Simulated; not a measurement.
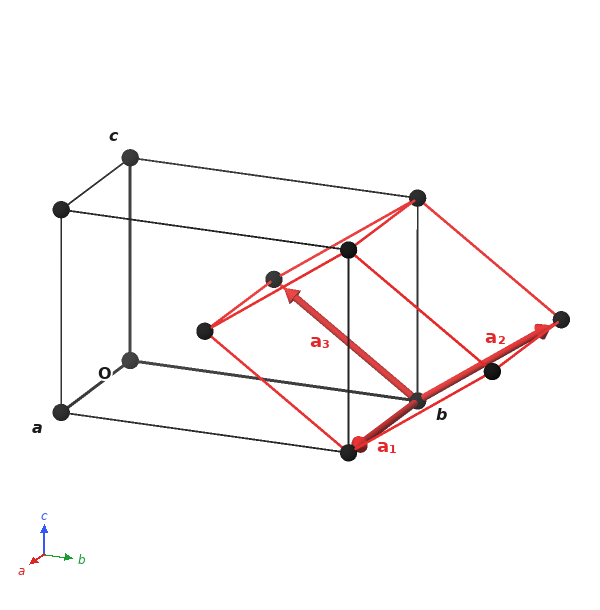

The conventional cell (thin) and a primitive cell (coloured, vectors a₁, a₂, a₃, drawn from the corner at b), with the lattice points alone. Crystal: Al3Ni2, coordinates from a relaxation with DFT PBE, scalar-relativistic, plane waves, PAW; the starting structure was generated, so it need not be a known form of this composition. Symmetry computed with spglib at a tolerance of 0.002 Å; standard conventional cell.

a = 4.026 Å, b = 7.245 Å, c = 4.961 Å, α = 90.00°, β = 90.00°, γ = 90.00°.

What is the centring, and how are the primitive vectors built?

Answer. A, A-centred orthorhombic, with lattice points at (0, 0, 0), (0, 1/2, 1/2). a₁ = a; a₂ = 1/2 b + 1/2 c; a₃ = −1/2 b + 1/2 c.

Give the primitive cell's size and content.

Answer. Edges 4.026, 4.390, 4.390 Å; angles 111.20°, 90.00°, 90.00°; volume 72.35 Å³, 1/2 of the conventional cell; 5 of its 10 atoms.

Cost: the PBE cell relaxation behind this (5 atoms in its input) took 6.3 min (wall time) on one thread (processor not recorded). The command was `dft run input.yaml --threads 1 --pin off --max-ram 2560MiB --backend cpu --events-out ev --progress --plain --runs-dir out`. The program was a development build.
